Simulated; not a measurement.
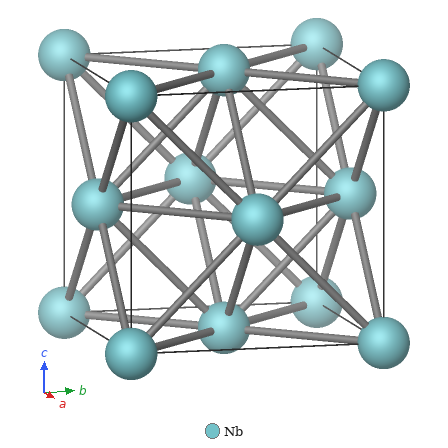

System: Nb, space group Fm-3m (No. 225). The picture shows the conventional cell.

Starting cell:
```cif
data_structure
_symmetry_space_group_name_H-M 'P 1'
_symmetry_Int_Tables_number 1
_cell_length_a 2.9799
_cell_length_b 2.9799
_cell_length_c 2.9799
_cell_angle_alpha 60.000
_cell_angle_beta 60.000
_cell_angle_gamma 60.000
_cell_volume 18.71
loop_
_atom_site_label
_atom_site_type_symbol
_atom_site_fract_x
_atom_site_fract_y
_atom_site_fract_z
_atom_site_occupancy
Nb1 Nb 0.00000 0.00000 0.00000 1
```

How it was computed, with an electronic-structure code: plane-wave DFT, scalar-relativistic PAW made under PBE with cores redone for the functional, no dispersion; the given relaxed cell is scaled uniformly, energy at zero smearing counts from the unscaled cell, pressure at the given Fermi-Dirac smearing is positive in compression. Level: r2SCAN, spin-polarised. The state reached is without moments.

| setting | value |
| --- | --- |
| wave cutoff | 500 eV |
| smearing width | 0.05 eV |
| k mesh | 21×21×21 |

V(given) is 18.71 Å³/atom.

Describe the result: the energy change per atom and pressure against V/V(given). The V/V(given) takes the values 0.88, 0.92, 0.96, 1.00, 1.04, 1.08, 1.12.

A third-order Birch–Murnaghan fit gives V0 = 18.69 Å³/atom, B0 = 169 GPa and B′ = 3.5. The energy change per atom is 169 meV at V/V(given) 0.88 and 122 meV at 1.12; the lowest computed point is at V/V(given) 1.00 (0 meV), in a single well. The pressure falls from 26.53 GPa at V/V(given) 0.88 to −15.68 GPa at 1.12, and changes sign near 1.00.

| V/V(given) | energy change per atom (meV) | pressure (GPa) |
| --- | --- | --- |
| 0.88 | 169 | 26.53 |
| 0.92 | 70 | 16.04 |
| 0.96 | 16 | 7.22 |
| 1.00 | 0 | −0.16 |
| 1.04 | 16 | −6.32 |
| 1.08 | 58 | −11.44 |
| 1.12 | 122 | −15.68 |

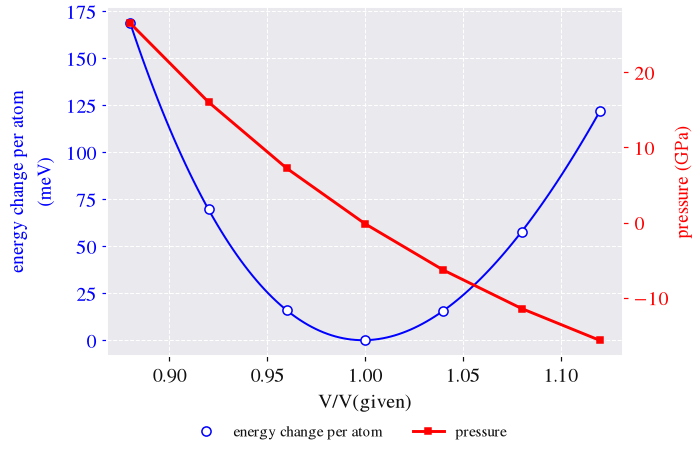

Time and hardware: 7 timed runs behind this (r2SCAN equation of state) took 5.9 to 7.8 s of wall time each (median 6.2 s), on 2 threads of Arm Neoverse V2. Launch command: `dft run input.yaml --threads 2 --pin off --max-ram 6144MiB --backend cpu --events-out ev --progress --plain --runs-dir out`. The hosts were shared, so the times are rough. The program was a development build.
